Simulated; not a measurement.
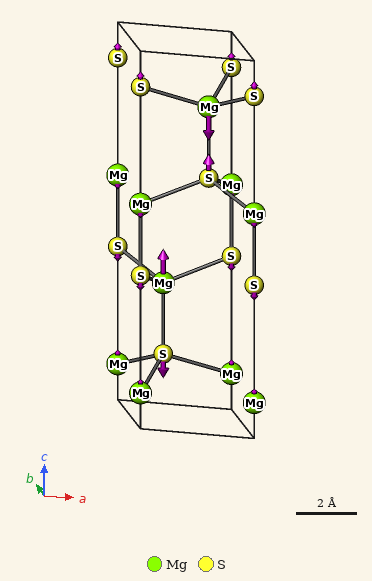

Normal modes of crystalline MgS (a generated structure), at the zone centre. The optical levels lie at 63 (×2), 66 (×2), 87 (×2), 161, 165, 269, 313, 319 (×4), 324 (×2), 325 (×2), 327, 381, 387 cm⁻¹. One mode is drawn. The purple arrows are the displacements of the atoms (eigenvector over the root of the mass), of arbitrary overall length and sign. The picture is a ball-and-stick view of the cell of the calculation, seen slightly off an axis.

Level of theory: DFT PBE, scalar-relativistic, plane waves, PAW. Settings: plane-wave cutoff 420 eV; k-point mesh 6 × 6 × 2; occupations fixed; no spin polarisation.

Frequencies are those without the non-analytic (LO–TO) term.

Q: Which of these frequencies is the drawn mode's?

A: The level at 387 cm⁻¹. This is the B₁ mode, the highest optical level, silent by symmetry (neither infrared- nor Raman-active). All motion is along c; atoms of one kind move against one another, with no net shift of any sublattice; it stretches short Mg–S bonds (2.47 Å); the kinetic energy is shared as Mg 59 %, S 41 %.

The PBE phonon run behind this needed 9.7 min (wall time) on one thread of Arm Neoverse V1, with a peak memory of 1.2 GiB. Launch command: `dft run input.yaml --threads 1 --pin off --max-ram 2560MiB --backend cpu --events-out ev --progress --plain --runs-dir out`. The host was shared, so the time is rough. The program was a development build.
